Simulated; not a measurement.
# SiC: a changed input and its effect

System: SiC (Pm-3m, 2 atoms in the cell).
Method of run 1: DFT LDA, scalar-relativistic, plane waves, PAW, no spin polarisation.

Text and figures count atoms from 1; the logs count them from 0 in places.

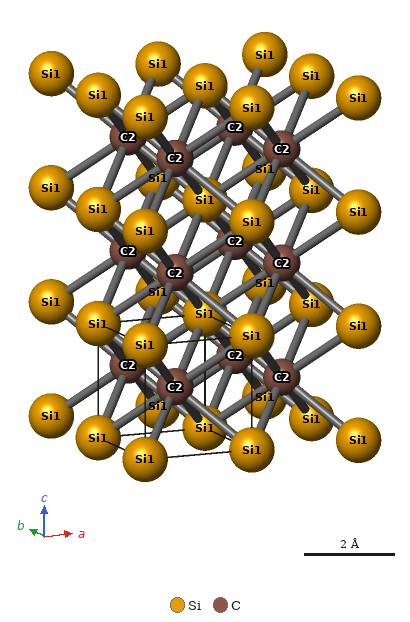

Figure 1. The structure (ball-and-stick view of the cell of the calculation, repeated 2 × 2 × 3, seen slightly off an axis; atoms are numbered from 1 in the order of the input). Near neighbours in the crystal (not all of them lie inside the picture): Si has 8 C at 2.26 Å; C has 8 Si at 2.26 Å.

## Input file, run 1
```yaml
crystal:
  lattice:
    - [2.6121132413, 0.0, 0.0]
    - [0.0, 2.6121132413, 0.0]
    - [0.0, 0.0, 2.6121132413]
  atoms:
    - { symbol: Si, position: [0.0, 0.0, 0.0] }
    - { symbol: C, position: [0.5, 0.5, 0.5] }
basis:
  ecutwfc: 420
kpoints:
  mp_grid: { grid: [6, 6, 6] }
hamiltonian:
  xc: lda
scf:
  occupations: { method: gaussian, width: 0.05 }
output:
  forces: true
  stress: true
  eigenvalues: true
```

Launched with:
```bash
dft run input.yaml --threads 1 --pin off --max-ram 1228MiB --backend cpu --events-out ev --progress --plain --runs-dir out
```

Hardware: 1 thread of an Arm (aarch64) CPU, shared host.

## Output, shortened to warnings, some set-up lines, iterations and results (run 1)
```
Basis set: ecut = 420 eV, 365 PW (Γ)
Symmetry: 48 space group operations
k-points: 20 of 216
Initial density: superposition of atomic densities (neutral atoms: chi_scale 0, normalization atom), corrected by the library's trained network
[...]
SCF iter   1: F=—  HF=-848.115368 eV  |F-HF|=—  |Δ(HF+E_count)|=         —  Δρ=1.77e-2  dr2=7.81e-2  ethr=1.77e-3  ⟨swp⟩=5.1  Hψ=1232  notcnv=0
SCF iter   2: F=—  HF=-848.092939 eV  |F-HF|=—  |Δ(HF+E_count)|=   2.24e-2  Δρ=6.69e-3  dr2=1.08e-2  ethr=9.77e-4  ⟨swp⟩=1.8  Hψ=364  notcnv=0
SCF iter   3: F=—  HF=-848.089420 eV  |F-HF|=—  |Δ(HF+E_count)|=   3.52e-3  Δρ=6.17e-4  dr2=1.95e-5  ethr=1.34e-4  ⟨swp⟩=2.6  Hψ=277  notcnv=0  defer=5
SCF iter   4: F=—  HF=-848.089423 eV  |F-HF|=—  |Δ(HF+E_count)|=   2.99e-6  Δρ=8.37e-5  dr2=1.49e-6  ethr=2.44e-7  ⟨swp⟩=2.4  Hψ=227  notcnv=0  defer=5
SCF iter   5: F=-848.089423 eV  HF=-848.089423 eV  |F-HF|=5.71e-9  |Δ(HF+E_count)|=   4.05e-7  Δρ=6.94e-6  dr2=7.79e-9  ethr=1.86e-8  ⟨swp⟩=2.1  Hψ=206  notcnv=0  defer=5
SCF iter   6: F=-848.089423 eV  HF=-848.089423 eV  |F-HF|=8.87e-12  |Δ(HF+E_count)|=   1.49e-9  Δρ=4.62e-7  dr2=2.05e-11  ethr=9.74e-11  ⟨swp⟩=2.3  Hψ=543  notcnv=0
SCF 1 converged in 6 iterations: F = -848.089423 eV  dr2 = 2.05e-11
SCF converged after 6 iterations
Free energy (F): -848.089423 eV
Harris-Foulkes:  -848.089423 eV  (|F-HF|=8.87e-12)
Internal energy: -848.087704 eV  (E = F + TS)
E sigma→0 (E₀):  -848.088563 eV
Entropy (-TS):   -0.001719 eV (-0.859 meV/atom)
Fermi energy:    12.894588 eV
--- Per-component energies (eV) ---
  E_band       = 50.104094
  E_kinetic    = 129.955785
  E_local      = -44.824656  (includes V_loc(G=0)·N_el)
  E_nonlocal   = 53.900868
  E_hartree    = 14.159119
  E_xc         = -104.386808
  E_vxc        = -108.923111  (∫ρ·V_xc dr)
  E_paw        = -576.050521  (= ΣΔE_a)
  E_vpaw       = -8.323016  (= ΣTr[D̂ρ^β])
  E_aug_tail   = 0.000012  (compensation charges beyond the density's cutoff)
  E_ewald      = -320.988666
  E_core_change = 0.147163  (= ΣΔE_core)
  E_smearing   = -0.001719  (= −TS)
  E_closure    = 0.000000  (closes the sum)
  Σ components = -848.089423   (vs F -848.089423, Δ=0.00e0)
--- Forces (eV/Å), atoms counted from 1 ---
  atom   1  Si    -0.00000000    -0.00000000    -0.00000000
  atom   2  C      0.00000000    -0.00000000     0.00000000
  max |Σ_I F_I| component: 3.25e-30 eV/Å
--- Stress (GPa, compression-positive) ---
       -2.147910       0.000000       0.000000
        0.000000      -2.147910       0.000000
        0.000000       0.000000      -2.147910
  P = ⅓ Tr σ = -2.1479 GPa (-21.479 kbar)
```

The input of run 2 differs as follows (lines with − go, lines with + come):
```diff
-    - [2.6121132413, 0.0, 0.0]
-    - [0.0, 2.6121132413, 0.0]
-    - [0.0, 0.0, 2.6121132413]
+    - [2.4248711306, 0.0, 0.0]
+    - [0.0, 2.4248711306, 0.0]
+    - [0.0, 0.0, 2.4248711306]
-  mp_grid: { grid: [6, 6, 6] }
+  mp_grid: { grid: [8, 8, 8] }
```

What does this change do to the results?

With the same functional and potentials, run 2 lies 293.8 meV per atom higher (other lines of the input change too). The pressure goes from −2.15 to 64.79 GPa. The volume per atom goes from 8.91 to 7.13 Å³. The SCF takes 7 iterations against 6. The irreducible k-points go from 20 to 35. The plane waves at Γ go from 365 to 257.

## Output, shortened to warnings, some set-up lines, iterations and results (run 2)
```
Basis set: ecut = 420 eV, 257 PW (Γ)
Symmetry: 48 space group operations
k-points: 35 of 512
Initial density: superposition of atomic densities (neutral atoms: chi_scale 0, normalization atom), corrected by the library's trained network
[...]
SCF iter   1: F=—  HF=-847.545081 eV  |F-HF|=—  |Δ(HF+E_count)|=         —  Δρ=2.78e-2  dr2=1.34e-1  ethr=1.77e-3  ⟨swp⟩=5.3  Hψ=2179  notcnv=0
SCF iter   2: F=—  HF=-847.508457 eV  |F-HF|=—  |Δ(HF+E_count)|=   3.66e-2  Δρ=1.26e-2  dr2=1.96e-2  ethr=1.67e-3  ⟨swp⟩=2.0  Hψ=691  notcnv=0  defer=8
SCF iter   3: F=—  HF=-847.501992 eV  |F-HF|=—  |Δ(HF+E_count)|=   6.46e-3  Δρ=3.41e-3  dr2=6.80e-4  ethr=2.45e-4  ⟨swp⟩=2.5  Hψ=495  notcnv=0  defer=8
SCF iter   4: F=—  HF=-847.501799 eV  |F-HF|=—  |Δ(HF+E_count)|=   1.93e-4  Δρ=1.33e-3  dr2=2.92e-4  ethr=8.50e-6  ⟨swp⟩=2.4  Hψ=395  notcnv=0  defer=8
SCF iter   5: F=—  HF=-847.501728 eV  |F-HF|=—  |Δ(HF+E_count)|=   7.04e-5  Δρ=1.92e-4  dr2=6.17e-6  ethr=3.65e-6  ⟨swp⟩=2.1  Hψ=371  notcnv=0  defer=8
SCF iter   6: F=—  HF=-847.501731 eV  |F-HF|=—  |Δ(HF+E_count)|=   2.61e-6  Δρ=1.99e-5  dr2=6.65e-8  ethr=1.25e-9  ⟨swp⟩=4.3  Hψ=1390  notcnv=0
SCF iter   7: F=-847.501731 eV  HF=-847.501731 eV  |F-HF|=1.21e-9  |Δ(HF+E_count)|=   1.63e-8  Δρ=2.98e-6  dr2=1.50e-9  ethr=8.32e-10  ⟨swp⟩=2.3  Hψ=867  notcnv=0
SCF 1 converged in 7 iterations: F = -847.501731 eV  dr2 = 1.50e-9
SCF converged after 7 iterations
Free energy (F): -847.501731 eV
Harris-Foulkes:  -847.501731 eV  (|F-HF|=1.21e-9)
Internal energy: -847.499940 eV  (E = F + TS)
E sigma→0 (E₀):  -847.500835 eV
Entropy (-TS):   -0.001791 eV (-0.895 meV/atom)
Fermi energy:    17.058190 eV
--- Per-component energies (eV) ---
  E_band       = 73.381042
  E_kinetic    = 144.458945
  E_local      = -29.224357  (includes V_loc(G=0)·N_el)
  E_nonlocal   = 55.581236
  E_hartree    = 13.424155
  E_xc         = -108.918719
  E_vxc        = -114.765535  (∫ρ·V_xc dr)
  E_paw        = -577.193816  (= ΣΔE_a)
  E_vpaw       = -9.517311  (= ΣTr[D̂ρ^β])
  E_aug_tail   = 0.000011  (compensation charges beyond the density's cutoff)
  E_ewald      = -345.774558
  E_core_change = 0.147163  (= ΣΔE_core)
  E_smearing   = -0.001791  (= −TS)
  E_closure    = -0.000000  (closes the sum)
  Σ components = -847.501731   (vs F -847.501731, Δ=0.00e0)
--- Forces (eV/Å), atoms counted from 1 ---
  atom   1  Si    -0.00000000    -0.00000000     0.00000000
  atom   2  C      0.00000000     0.00000000    -0.00000000
  max |Σ_I F_I| component: 2.63e-31 eV/Å
--- Stress (GPa, compression-positive) ---
       64.787815       0.000000       0.000000
        0.000000      64.787815       0.000000
        0.000000       0.000000      64.787815
  P = ⅓ Tr σ = 64.7878 GPa (647.878 kbar)
```

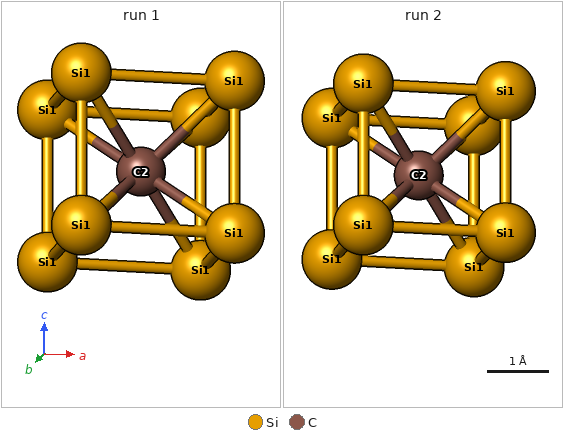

Figure 2. The two input geometries at one scale (ball-and-stick view of the cell of the calculation, seen at an oblique angle). No atom moves by more than 0.005 Å relative to the cell. The volume changes by −20.0 %, with a = b = c 2.612 → 2.425 Å (−7.2 %). Among the contacts that change: Si1–Si1 2.612 → 2.425 Å, Si1–C2 2.262 → 2.100 Å.

## The two runs side by side

```tsv
quantity	run 1	run 2
outcome	converged	converged
free energy per atom (eV)	−424.0447	−423.7509
energy per atom, smearing taken to zero (eV)	−424.0443	−423.7504
gap on the mesh (eV)	0.00	0.00
pressure (GPa)	−2.15	64.79
volume per atom (Å³)	8.91	7.13
largest force (eV/Å)	0.000	0.000
SCF iterations	6	7
irreducible k-points	20	35
plane waves at Γ	365	257
wall time (shared host)	0.93 s	1.2 s
```

For run 2: The cell is under a pressure of 65 GPa at this level, so it is not at its volume of zero pressure.
